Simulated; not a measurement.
**Geometry relaxation of C (part 3 of 4)**

Continued. System: C (10 atoms in the cell). Method: DFT, PBE, plane waves, PAW, spin-polarised; cutoff 420 eV, 1×1×36 k-mesh, Gaussian smearing of 0.05 eV, collinear spins. Some settings of this run were made unusual or wrong on purpose.

Geometry of the input (Å; fractional positions):
```
18.3000  0.0000  0.0000
0.0000  9.3000  0.0000
0.0000  0.0000  2.4665
C  0.2860  0.5000  0.5000
C  0.4027  0.5000  0.0000
C  0.5195  0.5000  0.5000
C  0.6362  0.5000  0.0000
C  0.7529  0.5000  0.5000
C  0.2471  0.5000  0.0000
C  0.3638  0.5000  0.5000
C  0.4805  0.5000  0.0000
C  0.5973  0.5000  0.5000
C  0.7140  0.5000  0.0000
```

### Output, continued
```
SCF iter   1: F=—  HF=-2503.568080 eV  |F-HF|=—  |Δ(HF+E_count)|=         —  Δρ=5.48e-6 (↑5.48e-6 ↓5.11e-6)  dr2=5.76e-8  dr2_m=2.44e-9  M=2.500 μB ∫|m|=2.787 μB  β_m=0.30  ethr=4.00e-7  ⟨swp⟩=4.5  Hψ=12239  notcnv=0  defer=2
eigensolver tolerance schedule: the retry pair's looser diagonalisation over-reported the residual by 2776.80 of it (diagonalisation noise at 0.56 of the residual, at the tolerance the schedule requests for it); recorded, not acted on — ethr = c·dr2/N_el stays at c = 1.0e-1
preconditioner: auto → Resta (q_TF=auto, 1.843 Å⁻¹)  ε∞=1.7  [insulator: Δε(μ)=0.362 eV  Ē_g=13.832 eV  σ=0.050 eV  W_gap=1.00  n_scr=42 (ndim 8)  ℏωp=11.4 eV  f_vac=0.712  D(μ)=0.00/eV (n_scr^D=0)  ε∞_Penn≈1.7  vacuum switching on, ρ_ref=1.4e-2 e/Å³]
spin=Collinear: Resta preconditioning applied to the charge; magnetization (m = ρ↑ − ρ↓) channel mixes plain (no charge-response kernel on spin).
SCF iter   2: F=—  HF=-2503.568109 eV  |F-HF|=—  |Δ(HF+E_count)|=   2.91e-5  Δρ=3.81e-6 (↑3.81e-6 ↓3.53e-6)  dr2=2.59e-8  dr2_m=1.15e-9  M=2.500 μB ∫|m|=2.787 μB  β_m=0.58  ethr=1.44e-10  ⟨swp⟩=2.9  Hψ=2435  notcnv=0  defer=1
SCF iter   3: F=—  HF=-2503.568118 eV  |F-HF|=—  |Δ(HF+E_count)|=   9.14e-6  Δρ=6.47e-7 (↑6.47e-7 ↓6.25e-7)  dr2=4.61e-9  dr2_m=3.15e-11  M=2.500 μB ∫|m|=2.787 μB  β_m=0.52  ethr=6.47e-11  ⟨swp⟩=2.3  Hψ=1989  notcnv=0  defer=1
SCF iter   4: F=—  HF=-2503.568118 eV  |F-HF|=—  |Δ(HF+E_count)|=   2.85e-7  Δρ=2.32e-7 (↑2.32e-7 ↓2.27e-7)  dr2=4.50e-10  dr2_m=8.04e-12  M=2.500 μB ∫|m|=2.787 μB  β_m=0.48  ethr=1.15e-11  ⟨swp⟩=2.3  Hψ=1661  notcnv=0  defer=1
SCF iter   5: F=—  HF=-2503.568118 eV  |F-HF|=—  |Δ(HF+E_count)|=   2.37e-8  Δρ=1.15e-7 (↑1.10e-7 ↓1.15e-7)  dr2=1.38e-10  dr2_m=2.84e-12  M=2.500 μB ∫|m|=2.787 μB  β_m=0.63  ethr=1.12e-12  ⟨swp⟩=2.4  Hψ=1878  notcnv=0  defer=1
SCF iter   6: F=—  HF=-2503.568118 eV  |F-HF|=—  |Δ(HF+E_count)|=  6.10e-10  Δρ=5.03e-8 (↑3.75e-8 ↓5.03e-8)  dr2=2.50e-11  dr2_m=6.03e-13  M=2.500 μB ∫|m|=2.787 μB  β_m=0.61  ethr=3.45e-13 (applied; sched 1.00e-12)  ⟨swp⟩=2.2  Hψ=1929  notcnv=0  defer=1
SCF iter   7: F=—  HF=-2503.568118 eV  |F-HF|=—  |Δ(HF+E_count)|=  6.33e-10  Δρ=1.49e-8 (↑1.07e-8 ↓1.49e-8)  dr2=1.86e-12  dr2_m=1.64e-13  M=2.500 μB ∫|m|=2.787 μB  β_m=0.61  ethr=6.24e-14 (applied; sched 1.00e-12)  ⟨swp⟩=2.9  Hψ=2293  notcnv=0  defer=3
SCF iter   8: F=—  HF=-2503.568118 eV  |F-HF|=—  |Δ(HF+E_count)|=  8.14e-11  Δρ=6.83e-9 (↑5.49e-9 ↓6.83e-9)  dr2=3.21e-13  dr2_m=6.36e-14  M=2.500 μB ∫|m|=2.787 μB  β_m=0.65  ethr=4.65e-15 (applied; sched 1.00e-12)  ⟨swp⟩=3.4  Hψ=3318  notcnv=0  defer=6
SCF iter   9: F=—  HF=-2503.568118 eV  |F-HF|=—  |Δ(HF+E_count)|=  5.68e-11  Δρ=2.34e-9 (↑1.37e-9 ↓2.34e-9)  dr2=1.27e-14  dr2_m=1.08e-14  M=2.500 μB ∫|m|=2.787 μB  β_m=0.79  ethr=8.02e-16 (applied; sched 1.00e-12)  ⟨swp⟩=3.7  Hψ=3441  notcnv=0  defer=8
SCF iter  10: F=—  HF=-2503.568118 eV  |F-HF|=—  |Δ(HF+E_count)|=  1.05e-11  Δρ=5.69e-10 (↑5.69e-10 ↓4.97e-10)  dr2=2.44e-16  dr2_m=1.04e-15  M=2.500 μB ∫|m|=2.787 μB  β_m=0.90  ethr=3.18e-17 (applied; sched 1.00e-12)  ⟨swp⟩=4.2  Hψ=3671  notcnv=0  defer=13
SCF iter  11: F=—  HF=-2503.568118 eV  |F-HF|=—  |Δ(HF+E_count)|=  3.18e-12  Δρ=1.90e-10 (↑1.59e-10 ↓1.90e-10)  dr2=4.02e-16  dr2_m=4.33e-17  M=2.500 μB ∫|m|=2.787 μB  β_m=0.80  ethr=9.19e-19 (applied; sched 1.00e-12)  ⟨swp⟩=5.0  Hψ=4565  notcnv=0  defer=13
SCF iter  12: F=—  HF=-2503.568118 eV  |F-HF|=—  |Δ(HF+E_count)|=  1.82e-12  Δρ=8.62e-11 (↑8.62e-11 ↓6.08e-11)  dr2=5.18e-17  dr2_m=1.02e-17  M=2.500 μB ∫|m|=2.787 μB  β_m=0.77  ethr=1.01e-18 (applied; sched 1.00e-12)  ⟨swp⟩=3.2  Hψ=3063  notcnv=0  defer=12
SCF iter  13: F=—  HF=-2503.568118 eV  |F-HF|=—  |Δ(HF+E_count)|=  4.55e-13  Δρ=2.32e-11 (↑2.32e-11 ↓1.35e-11)  dr2=2.10e-18  dr2_m=9.51e-19  M=2.500 μB ∫|m|=2.787 μB  β_m=0.88  ethr=9.19e-19 (applied; sched 1.00e-12)  ⟨swp⟩=3.0  Hψ=2942  notcnv=0  defer=12
SCF iter  14: F=—  HF=-2503.568118 eV  |F-HF|=—  |Δ(HF+E_count)|=  1.82e-12  Δρ=5.55e-12 (↑5.55e-12 ↓5.37e-12)  dr2=1.13e-18  dr2_m=5.61e-20  M=2.500 μB ∫|m|=2.787 μB  β_m=0.71  ethr=9.19e-19 (applied; sched 1.00e-12)  ⟨swp⟩=2.4  Hψ=1921  notcnv=0  defer=12
SCF iter  15: F=—  HF=-2503.568118 eV  |F-HF|=—  |Δ(HF+E_count)|=    0.00e0  Δρ=2.57e-12 (↑2.57e-12 ↓2.56e-12)  dr2=3.60e-20  dr2_m=2.21e-20  M=2.500 μB ∫|m|=2.787 μB  β_m=0.76  ethr=9.19e-19 (applied; sched 1.00e-12)  ⟨swp⟩=2.0  Hψ=1405  notcnv=0  defer=12
SCF iter  16: F=—  HF=-2503.568118 eV  |F-HF|=—  |Δ(HF+E_count)|=   9.92e-8  Δρ=1.41e-9 (↑1.41e-9 ↓9.09e-10)  dr2=2.31e-14  dr2_m=2.53e-15  M=2.500 μB ∫|m|=2.787 μB  β_m=0.76  ethr=1.00e-12  ⟨swp⟩=10.3  Hψ=7134  notcnv=0
SCF iter  17: F=—  HF=-2503.568118 eV  |F-HF|=—  |Δ(HF+E_count)|=  4.55e-13  Δρ=1.41e-9 (↑1.41e-9 ↓9.10e-10)  dr2=2.32e-14  dr2_m=2.53e-15  M=2.500 μB ∫|m|=2.787 μB  β_m=0.45  ethr=5.79e-17 (applied; sched 1.00e-12)  ⟨swp⟩=1.1  Hψ=1209  notcnv=0
SCF iter  18: F=—  HF=-2503.568118 eV  |F-HF|=—  |Δ(HF+E_count)|=  1.36e-12  Δρ=1.41e-9 (↑1.41e-9 ↓9.09e-10)  dr2=2.32e-14  dr2_m=2.53e-15  M=2.500 μB ∫|m|=2.787 μB  β_m=0.25  ethr=5.80e-17 (applied; sched 1.00e-12)  ⟨swp⟩=1.0  Hψ=1205  notcnv=0
SCF iter  19: F=—  HF=-2503.568118 eV  |F-HF|=—  |Δ(HF+E_count)|=  2.73e-12  Δρ=1.42e-9 (↑1.42e-9 ↓9.10e-10)  dr2=2.32e-14  dr2_m=2.54e-15  M=2.500 μB ∫|m|=2.787 μB  β_m=0.14  ethr=5.80e-17 (applied; sched 1.00e-12)  ⟨swp⟩=1.0  Hψ=1205  notcnv=0
SCF iter  20: F=—  HF=-2503.568118 eV  |F-HF|=—  |Δ(HF+E_count)|=  9.09e-13  Δρ=1.42e-9 (↑1.42e-9 ↓9.10e-10)  dr2=2.32e-14  dr2_m=2.54e-15  M=2.500 μB ∫|m|=2.787 μB  β_m=0.07  ethr=5.80e-17 (applied; sched 1.00e-12)  ⟨swp⟩=1.0  Hψ=1205  notcnv=0
SCF iter  21: F=—  HF=-2503.568118 eV  |F-HF|=—  |Δ(HF+E_count)|=    0.00e0  Δρ=1.41e-9 (↑1.41e-9 ↓9.09e-10)  dr2=2.32e-14  dr2_m=2.54e-15  M=2.500 μB ∫|m|=2.787 μB  β_m=0.04  ethr=5.80e-17 (applied; sched 1.00e-12)  ⟨swp⟩=1.0  Hψ=1205  notcnv=0
SCF iter  22: F=—  HF=-2503.568118 eV  |F-HF|=—  |Δ(HF+E_count)|=    0.00e0  Δρ=1.42e-9 (↑1.42e-9 ↓9.10e-10)  dr2=2.32e-14  dr2_m=2.54e-15  M=2.500 μB ∫|m|=2.787 μB  β_m=0.02  ethr=5.80e-17 (applied; sched 1.00e-12)  ⟨swp⟩=1.0  Hψ=1205  notcnv=0
SCF iter  23: F=—  HF=-2503.568118 eV  |F-HF|=—  |Δ(HF+E_count)|=  9.09e-13  Δρ=1.42e-9 (↑1.42e-9 ↓9.10e-10)  dr2=2.32e-14  dr2_m=2.54e-15  M=2.500 μB ∫|m|=2.787 μB  β_m=0.01  ethr=5.81e-17 (applied; sched 1.00e-12)  ⟨swp⟩=1.0  Hψ=1205  notcnv=0
SCF iter  24: F=—  HF=-2503.568118 eV  |F-HF|=—  |Δ(HF+E_count)|=  1.36e-12  Δρ=1.04e-9 (↑1.04e-9 ↓6.85e-10)  dr2=1.27e-14  dr2_m=7.00e-16  M=2.500 μB ∫|m|=2.787 μB  β_m=0.02  ethr=5.81e-17 (applied; sched 1.00e-12)  ⟨swp⟩=3.1  Hψ=2728  notcnv=0
SCF iter  25: F=—  HF=-2503.568118 eV  |F-HF|=—  |Δ(HF+E_count)|=  9.09e-13  Δρ=1.00e-9 (↑1.00e-9 ↓6.56e-10)  dr2=1.17e-14  dr2_m=6.72e-16  M=2.500 μB ∫|m|=2.787 μB  β_m=0.31  ethr=3.18e-17 (applied; sched 1.00e-12)  ⟨swp⟩=1.3  Hψ=1216  notcnv=0
SCF iter  26: F=—  HF=-2503.568118 eV  |F-HF|=—  |Δ(HF+E_count)|=  2.27e-12  Δρ=2.65e-10 (↑1.81e-10 ↓2.65e-10)  dr2=4.06e-16  dr2_m=1.18e-16  M=2.500 μB ∫|m|=2.787 μB  β_m=0.39  ethr=2.91e-17 (applied; sched 1.00e-12)  ⟨swp⟩=3.2  Hψ=2534  notcnv=0  defer=1
SCF iter  27: F=—  HF=-2503.568118 eV  |F-HF|=—  |Δ(HF+E_count)|=  2.73e-12  Δρ=1.71e-10 (↑1.52e-10 ↓1.71e-10)  dr2=1.01e-16  dr2_m=7.39e-17  M=2.500 μB ∫|m|=2.787 μB  β_m=0.69  ethr=1.02e-18 (applied; sched 1.00e-12)  ⟨swp⟩=3.1  Hψ=2990  notcnv=0  defer=12
SCF iter  28: F=—  HF=-2503.568118 eV  |F-HF|=—  |Δ(HF+E_count)|=  9.09e-13  Δρ=5.38e-11 (↑5.38e-11 ↓4.10e-11)  dr2=2.77e-17  dr2_m=6.73e-18  M=2.500 μB ∫|m|=2.787 μB  β_m=0.65  ethr=9.19e-19 (applied; sched 1.00e-12)  ⟨swp⟩=3.1  Hψ=3023  notcnv=0  defer=11
SCF iter  29: F=—  HF=-2503.568118 eV  |F-HF|=—  |Δ(HF+E_count)|=  2.73e-12  Δρ=2.89e-11 (↑2.21e-11 ↓2.89e-11)  dr2=6.34e-18  dr2_m=2.16e-18  M=2.500 μB ∫|m|=2.787 μB  β_m=0.64  ethr=9.19e-19 (applied; sched 1.00e-12)  ⟨swp⟩=2.1  Hψ=1732  notcnv=0  defer=11
SCF iter  30: F=—  HF=-2503.568118 eV  |F-HF|=—  |Δ(HF+E_count)|=    0.00e0  Δρ=1.45e-11 (↑1.45e-11 ↓1.33e-11)  dr2=6.61e-19  dr2_m=6.75e-19  M=2.500 μB ∫|m|=2.787 μB  β_m=0.73  ethr=9.19e-19 (applied; sched 1.00e-12)  ⟨swp⟩=2.0  Hψ=1392  notcnv=0  defer=11
SCF iter  31: F=—  HF=-2503.568118 eV  |F-HF|=—  |Δ(HF+E_count)|=  2.73e-12  Δρ=6.76e-12 (↑5.83e-12 ↓6.76e-12)  dr2=5.71e-19  dr2_m=8.13e-20  M=2.500 μB ∫|m|=2.787 μB  β_m=0.63  ethr=9.19e-19 (applied; sched 1.00e-12)  ⟨swp⟩=1.3  Hψ=1229  notcnv=0  defer=11
SCF iter  32: F=—  HF=-2503.568118 eV  |F-HF|=—  |Δ(HF+E_count)|=    0.00e0  Δρ=1.73e-12 (↑1.73e-12 ↓1.02e-12)  dr2=1.16e-20  dr2_m=3.79e-21  M=2.500 μB ∫|m|=2.787 μB  β_m=0.63  ethr=9.19e-19 (applied; sched 1.00e-12)  ⟨swp⟩=1.0  Hψ=1205  notcnv=0  defer=11
SCF iter  33: F=-2503.568118 eV  HF=-2503.568118 eV  |F-HF|=2.73e-12  |Δ(HF+E_count)|=    0.00e0  Δρ=7.04e-13 (↑7.04e-13 ↓4.15e-13)  dr2=1.85e-21  dr2_m=5.12e-22  M=2.500 μB ∫|m|=2.787 μB  ethr=1.00e-12  ⟨swp⟩=1.1  Hψ=1395  notcnv=0
SCF 6 converged in 33 iterations: F = -2503.568118 eV  dr2 = 1.85e-21
relax step   6: F+E_penalty+E_count = -2503.56811843 eV  Δ(F+E_penalty+E_count) = -8.945e-4 eV  max|allowed force component| = 1.009e-2 eV/Å  Δτ_max = 0.0000 Å  P = +0.001 GPa  Ω = 421.211 Å³  fix = [a, b, alpha, beta, gamma]  reactions: a +0.002, b -0.007 GPa  stress off target by 6.14e-3 GPa on what of the cell is left free  SCF on the basis re-selected at this cell (its energy is not comparable with the rows above)  (33 SCF iters)
```

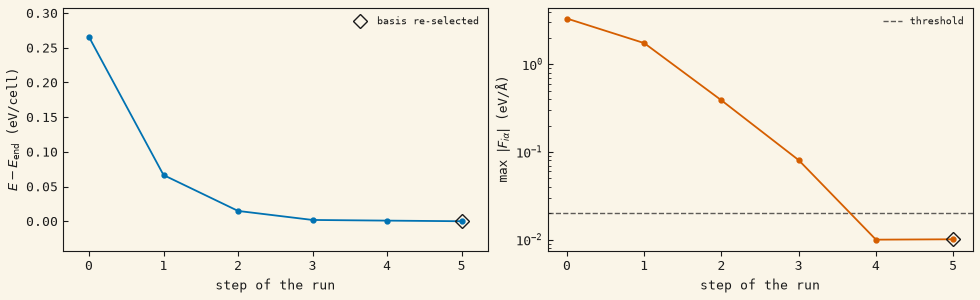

*Progress of the relaxation, step by step (the first geometry is step 0 here and step 1 in the log).*

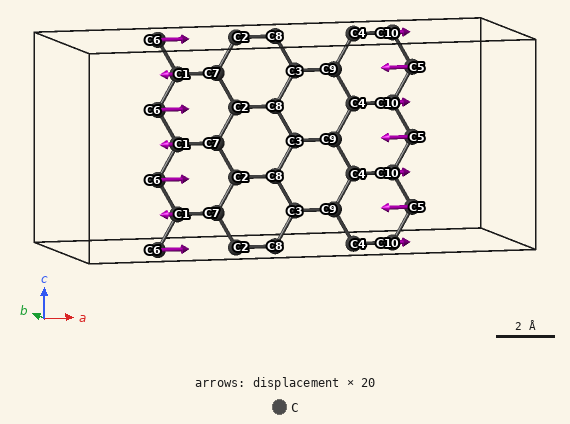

*The starting structure with the displacements (without the part carried along by the change of the cell) as pink arrows, magnified 20 times (ball-and-stick view of the 3 repeat of the cell, with the vacuum cut short, seen slightly off an axis).*

The largest moves relative to the cell, 0.058 Å, are those of C5 and C6. Along the periodic axis the drawn cell goes c 7.400 → 7.425 Å (+0.3 %). Among the contacts that change: C1–C7 1.424 → 1.464 Å, C1–C6 1.424 → 1.385 Å, C2–C8 1.424 → 1.434 Å. Among the angles that change: C10–C5–C10 120.0° → 126.7°, C4–C10–C5 120.0° → 116.7°. After 4 geometry steps the energy has fallen by 0.265 eV per cell of the calculation. Largest force component: 3.3 eV/Å at the start, 0.01 eV/Å at the end. A last SCF at the same geometry on a re-selected plane-wave basis shifts the energy by −0.9 meV per cell of the calculation. (Atoms are counted from 1 in the order of the input.)

```
basis re-selected at this cell: Δ(F+E_penalty+E_count) = -8.945e-4 eV, ΔP = +0.004 GPa vs the last step (what re-selecting the basis moved, of the pressure what is left beyond the Pulay correction that the steps carried, after the strain that the cell walked since its last selection, with what the two solves' SCF thresholds leave and, on support functions, any second-order correction that the steps lacked; it is no measure of the basis error at this ecutwfc). This SCF's stress stands 6.14e-3 GPa from its target on what of the cell is left free (relax.cell.stress_tol is 3.00e-2 GPa) and its largest allowed force component is 1.01e-2 eV/Å (relax.f_tol is 2.00e-2 eV/Å): within both
SCF converged after 33 iterations
Magnetization: 2.5000 μB (21.2500 up, 18.7500 down)
Absolute magnetization: 2.7889 μB (∫|ρ↑−ρ↓|, with the PAW one-centre terms)
Spin contamination: 0.0320 ħ² per cell (⟨S²⟩ above its minimum at these occupations)
Per-site moments (μB) at R_I (Å): [(-0.011874627004076278, 0.5711732501534575), (-0.006630052891881392, 0.5862648340761804), (0.0061824290985996785, 0.5875308870895839), (0.07037365837784822, 0.5862648340761805), (0.4122209241989713, 0.5711732501534575), (0.4122209241989715, 0.5711732501534575), (0.07037365837784823, 0.5862648340761804), (0.006182429098599598, 0.5875308870895839), (-0.006630052891881401, 0.5862648340761805), (-0.011874627004076294, 0.5711732501534575)]
Free energy (F): -2503.568118 eV
Harris-Foulkes:  -2503.568118 eV  (|F-HF|=2.73e-12)
Internal energy: -2503.568118 eV  (E = F + TS)
E sigma→0 (E₀):  -2503.568118 eV
Fermi energy:    -2.160544 eV
--- Per-component energies (eV) ---
  E_band       = -442.413812
  E_kinetic    = 900.374453
  E_local      = -9366.729440  (includes V_loc(G=0)·N_el)
  E_nonlocal   = 273.435983
  E_hartree    = 4203.538966
  E_xc         = -476.420776
  E_vxc        = -589.268073  (∫ρ·V_xc dr)
  E_paw        = -992.761801  (= ΣΔE_a)
  E_vpaw       = -67.304742  (= ΣTr[D̂ρ^β])
  E_aug_tail   = 0.000074  (compensation charges beyond the density's cutoff)
  E_ewald      = 2954.994422
  E_smearing   = -0.000000  (= −TS)
  E_closure    = -0.000000  (closes the sum)
  Σ components = -2503.568118   (vs F -2503.568118, Δ=0.00e0)
--- Forces (eV/Å), atoms counted from 1 ---
  atom   1  C      0.01008805     0.00000000     0.00000000
  atom   2  C     -0.00400047    -0.00000000    -0.00000000
  atom   3  C      0.00053828     0.00000000     0.00000000
  atom   4  C     -0.00024399    -0.00000000    -0.00000000
  atom   5  C      0.00804475    -0.00000000     0.00000000
  atom   6  C     -0.00804475     0.00000000    -0.00000000
  atom   7  C      0.00024399    -0.00000000     0.00000000
  atom   8  C     -0.00053828    -0.00000000    -0.00000000
  atom   9  C      0.00400047    -0.00000000     0.00000000
  atom  10  C     -0.01008805     0.00000000    -0.00000000
  max |Σ_I F_I| component: 5.20e-18 eV/Å
--- Stress (GPa, compression-positive) ---
        0.002000       0.000000       0.000000
        0.000000      -0.006592       0.000000
        0.000000       0.000000       0.006140
  P = ⅓ Tr σ = 0.0005 GPa (0.005 kbar)
--- Band table (eV; the first three rows and the last of 38) ---
  k-point 0 ↑: bands = ["-21.5559", "-21.0662", "-20.1042", "-18.7463", "-17.1466", "-14.1690", "-11.9081", "-9.5945", "-9.4344", "-9.0294", "-8.8155", "-8.6157", "-8.0440", "-7.8602", "-6.9078", "-6.8985", "-6.7547", "-5.8729", "-5.3427", "-3.6672", "-3.4017", "0.3333", "1.2114", "1.7727", "2.0081", "2.1897", "3.0335", "3.0384", "3.0633", "3.2832", "3.6554", "4.0185"]
  k-point 1 ↑: bands = ["-21.5424", "-21.0529", "-20.0911", "-18.7338", "-17.1347", "-14.1584", "-11.8999", "-9.5782", "-9.4321", "-9.0131", "-8.8740", "-8.6730", "-8.0278", "-7.9158", "-6.9950", "-6.8726", "-6.7388", "-5.9283", "-5.3268", "-3.6694", "-3.4141", "0.3279", "1.2299", "1.7912", "2.0259", "2.1858", "3.0502", "3.0566", "3.0819", "3.2991", "3.6704", "4.0371"]
  k-point 2 ↑: bands = ["-21.5020", "-21.0130", "-20.0521", "-18.6962", "-17.0993", "-14.1269", "-11.8758", "-9.5293", "-9.4270", "-9.0449", "-8.9643", "-8.8399", "-8.0768", "-7.9795", "-7.1744", "-6.8739", "-6.6911", "-6.0902", "-5.2787", "-3.6774", "-3.4513", "0.3111", "1.2852", "1.8465", "2.0792", "2.1721", "3.1004", "3.1106", "3.1376", "3.3459", "3.7159", "4.0926"]
  k-point 18 ↓: bands = ["-17.2453", "-17.2453", "-16.7876", "-16.7876", "-15.4154", "-15.4154", "-14.3534", "-14.3534", "-13.1337", "-13.1337", "-10.1814", "-10.1814", "-8.9796", "-8.9796", "-4.7918", "-4.7918", "-4.5731", "-4.5731", "-1.7483", "-1.7483", "-1.4753", "-1.4753", "-0.3147", "-0.3147", "0.2675", "0.2675", "5.9119", "5.9119", "7.1743", "7.1743", "7.5690", "7.5690"]
--- Relaxed structure (5 steps of the walk, 5 accepted, 1 SCFs on fresh bases) ---
  F+E_penalty+E_count = -2503.56811843 eV   max|allowed force component| = 1.009e-2 eV/Å   (the final SCF, on the basis selected at the relaxed cell)
  cell:  # Å, volume = 421.2110 Å³
    - [18.3, -3.877454422413846e-139, 1.8580484576877313e-111]
    - [-1.9705096245053973e-139, 9.3, 1.144804017201446e-127]
    - [2.504349896860236e-112, 3.036248101499834e-128, 2.474945607290225]
  atoms:
    - { symbol: C, position: [0.2842012219733846, 0.5, 0.5] }
    - { symbol: C, position: [0.4023731288811625, 0.5, 8.892232157015642e-34] }
    - { symbol: C, position: [0.5192684142726975, 0.5, 0.5] }
    - { symbol: C, position: [0.635823833701557, 0.5, 7.623421650705664e-34] }
    - { symbol: C, position: [0.7497468446945006, 0.5, 0.5] }
    - { symbol: C, position: [0.2502531553054994, 0.5, -1.775323202440678e-33] }
    - { symbol: C, position: [0.36417616629844296, 0.5, 0.5] }
    - { symbol: C, position: [0.4807315857273025, 0.5, 1.3970423694099197e-33] }
    - { symbol: C, position: [0.5976268711188375, 0.5, 0.5] }
    - { symbol: C, position: [0.7157987780266154, 0.5, -7.212197696342276e-34] }
```
